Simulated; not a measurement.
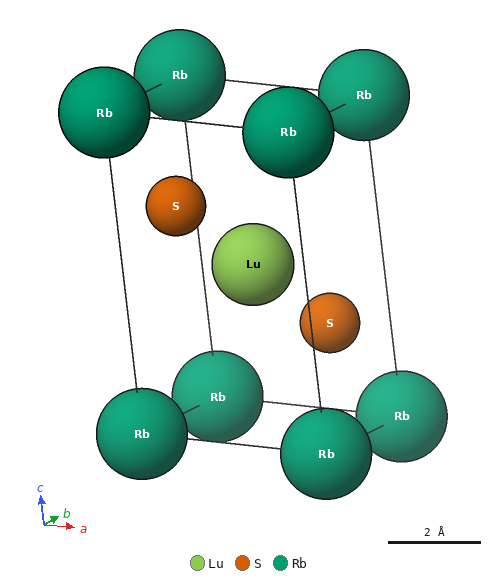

Shown here is a spheres-only view of the crystal, taken slightly off an axis. Lines trace the edges of the simulation cell.

```
CELL_PARAMETERS angstrom
2.04571 3.54328 0.00000
-2.04571 3.54328 0.00000
0.00000 -2.36218 7.53173
ATOMIC_POSITIONS crystal
Lu 0.50000 0.50000 0.50000
S 0.23210 0.23210 0.69630
S 0.76790 0.76790 0.30370
Rb 0.00000 0.00000 0.00000
```

Level of theory and settings: DFT, PAW plane waves, PBE, wavefunction cutoff 420 eV, a 7×7×7 mesh of k-points, Gaussian smearing of 0.24 eV, no spin polarisation.

### List the Bader charges.

Rb +0.78 e; Lu +1.95 e; S -1.36 e. The transfer is large, as in an ionic solid.

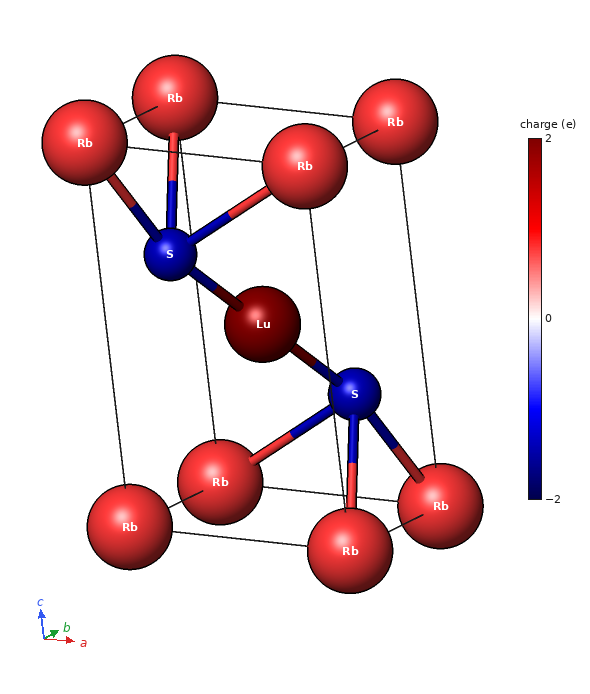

The atoms coloured by those charges.

Shown is a generated cell, made by putting these elements into a known structure type (the compound may or may not exist in this form), as it stood before any relaxation. The program was used for an electronic-structure calculation on it.

Run time: the run behind this (4 atoms in its input) took 23 s (wall time) on one thread (processor not recorded). The program was a development build.
